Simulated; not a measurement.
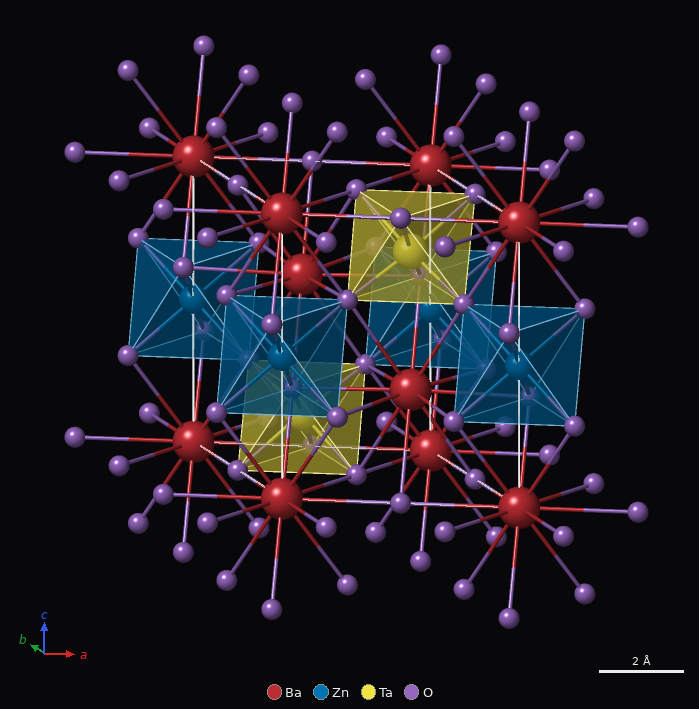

Figure: polyhedral view slightly off an axis. The conventional unit cell is drawn as a box. Some neighbours outside the box are added. Cell: a = 5.73 Å, b = 5.73 Å, c = 7.04 Å, α = 90.00°, β = 90.00°, γ = 120.00°.

Provenance: a generated cell, made by putting these elements into a known structure type (the compound may or may not exist in this form); not relaxed. It was run through an electronic-structure code as a DFT input.

Q: Caption:

A: The stoichiometry is Ba$_{3}$Ta$_{2}$ZnO$_{9}$. Space group P-3m1 (No. 164), lattice primitive hexagonal. One cell contains 3 Ba, 2 Ta, 1 Zn, 9 O, 15 atoms in all. The polyhedra are TaO6 octahedra and ZnO6 octahedra; they share corners. The coordination shell of Ba holds twelve O in a cuboctahedral arrangement at about 2.8 Å. Each Zn has six O in an octahedral arrangement at about 2.1 Å. Each Ta has six O in a distorted octahedral arrangement at about 1.9 to 2.1 Å. O takes two kinds of site: 3e with four Ba and two Ta in a distorted octahedral arrangement (about 2.9 Å to Ba, 2.1 Å to Ta); 6i with four Ba, one Zn and one Ta in a distorted octahedral arrangement (about 2.9 Å to Ba, 2.1 Å to Zn, 1.9 Å to Ta). The bonds build a three-dimensional framework.

Electronic-structure method: DFT, PAW plane waves, r2SCAN. Parameters: plane waves up to 500 eV, the zone sampled with 5×5×4 points, Fermi-Dirac smearing of 0.1 eV, no spin polarisation.

Q: How large a gap does the method give, if there is one?

A: An insulator at this level, with a gap of 3.81 eV on the k-mesh.

Q: What net charge does each kind of atom have (Bader)?

A: Ba +1.59 e; Ta +2.94 e; Zn +1.41 e; O -1.38 to -1.32 e.

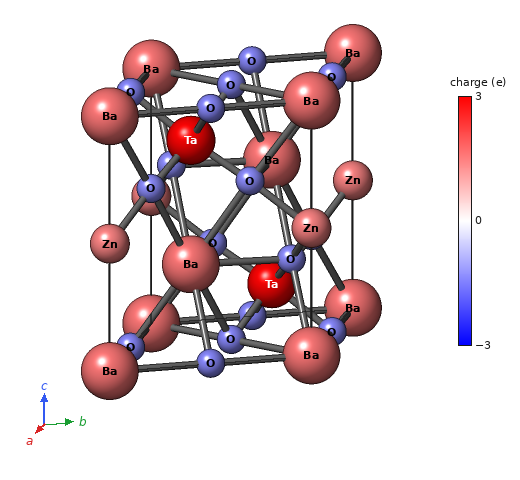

The atoms coloured by those charges. The run's cell of 15 atoms is drawn.

Q: Does the calculation find this structure at rest?

A: No. The largest force is 0.67 eV/Å, on O. The pressure is 3.5 GPa, so the cell would expand.

Cost: the run behind this (15 atoms in its input) took 2.6 min of wall time on one thread (processor not recorded). The program was a development build.
